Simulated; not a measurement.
Program: an electronic-structure code.

```
crystal:
  atoms:
    - { position: [0, 0, 0], spin: 0.9, spin_axis: [0.708, -0.362, 0.606], symbol: Fe }
    - { position: [0, 0.5, 0.5], spin: 1.5, spin_axis: [-0.404, -0.911, 0.086], symbol: Fe }
    - { position: [0.5, 0, 0.5], spin: 1.9, spin_axis: [-0.676, -0.217, -0.704], symbol: Fe }
    - { position: [0.5, 0.5, 0], spin: 1.7, spin_axis: [-0.722, -0.123, -0.68], symbol: Fe }
  lattice:
    - [3.7085, 0, 0]
    - [0, 3.7085, 0]
    - [0, 0, 3.7085]
hamiltonian:
  pseudopotentials: { kind: nc }
  xc: lda
kpoints:
  mp_grid: { grid: [3, 3, 3] }
magnetization:
  noncollinear: true
scf:
  occupations: { method: gaussian, width: "0.1 eV" }
  mixing: { preconditioner: ldos }
```

Will this run converge, and how?

Answer. Not converged after 100 iterations. The residual is still falling at the last step (down to 2.5 × 10⁻⁵). The integral of |m| goes from 6.0 to 9.1 μB per cell, though in an unconverged run this needn't be final.

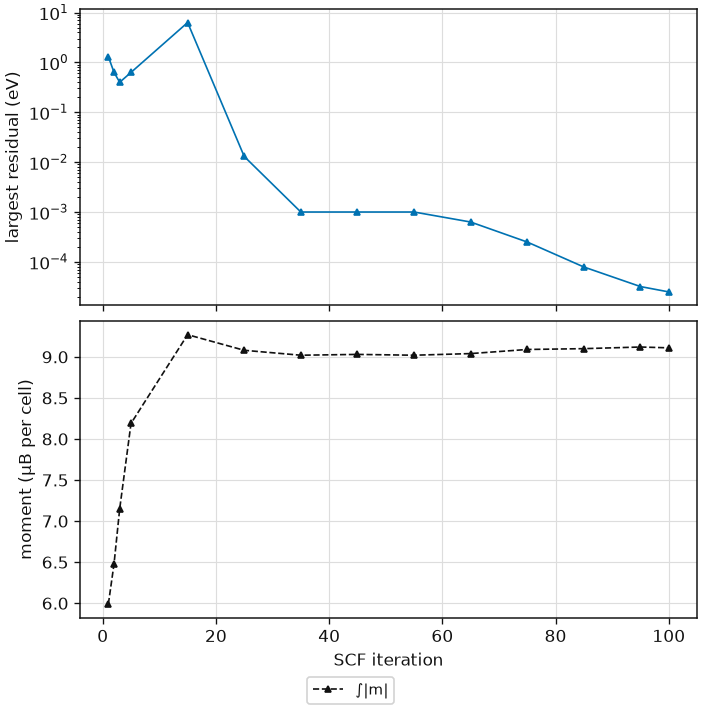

SCF iterations of a calculation: largest residual, magnetic moments. Only some iterations were kept.

Time and hardware: the LDA single point behind this (4 atoms in its input) lasted 2.4 min of wall time on 2 threads (processor not recorded). The program was a development build.
